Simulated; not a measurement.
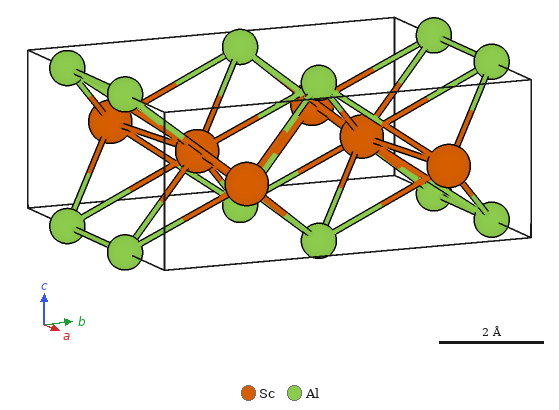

Lattice vibrations of crystalline ScAl (a generated structure), space group Cmmm (No. 65), at the zone centre. A ball-and-stick model of the conventional cell (2 times the calculation's cell), seen slightly off an axis. Lengths and directions refer to the drawn axes.

Theory: DFT PBE, scalar-relativistic, plane waves, PAW. Settings: plane-wave cutoff 420 eV; k-point mesh 10 × 10 × 14; occupations fermi dirac; smearing width 0.15 eV; no spin polarisation.

The frequencies depend somewhat on the k-mesh and the smearing.

Q: Give the spectrum at this point.

A: The calculation's cell holds 4 atoms, so there are 9 optical modes, in 9 levels. The optical modes span 2A_g + 2B₁g + B₃g + B₂g + B₁u + B₃u + B₂u. No level is unstable.

```csv
level,symmetry,frequency (cm⁻¹),activity
1,A_g,121,Raman-active
2,B₁g,127,Raman-active
3,B₃g,133,Raman-active
4,B₂g,219,Raman-active
5,B₁u,256,infrared-active
6,B₃u,261,infrared-active
7,B₂u,269,infrared-active
8,B₁g,293,Raman-active
9,A_g,316,Raman-active
```

The crystal is a metal, so free carriers screen the infrared response.

The modes drawn as arrows, 6 of the levels:

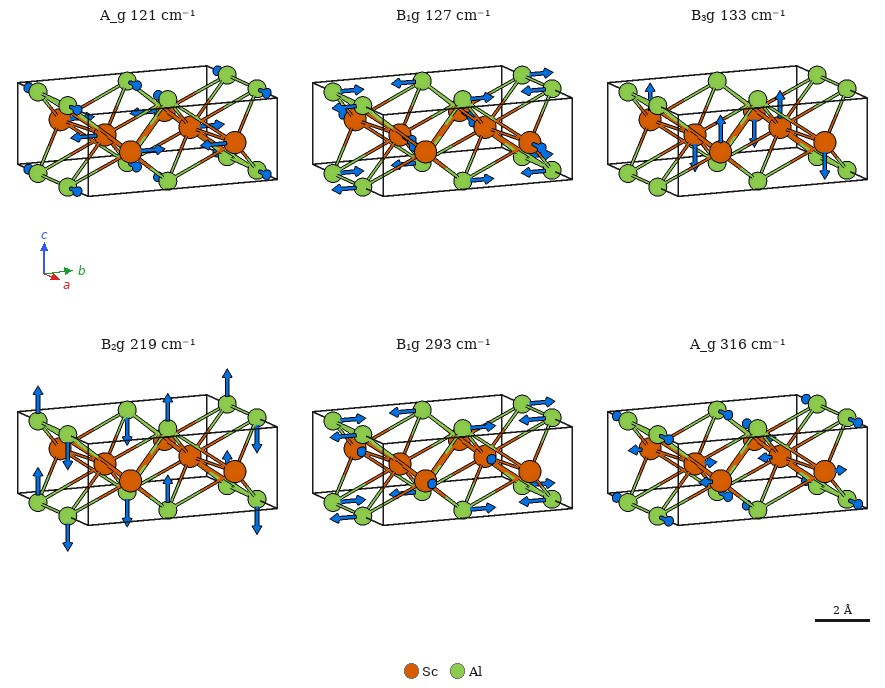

The PBE phonon run behind this took 25 min (wall time) on one thread of AMD EPYC 7R43 (Zen 3), with a peak memory of 1.6 GiB. Command: `dft run input.yaml --threads 1 --pin off --max-ram 2560MiB --backend cpu --events-out ev --progress --plain --runs-dir out`. The host was shared, so the time is rough. The program was a development build.
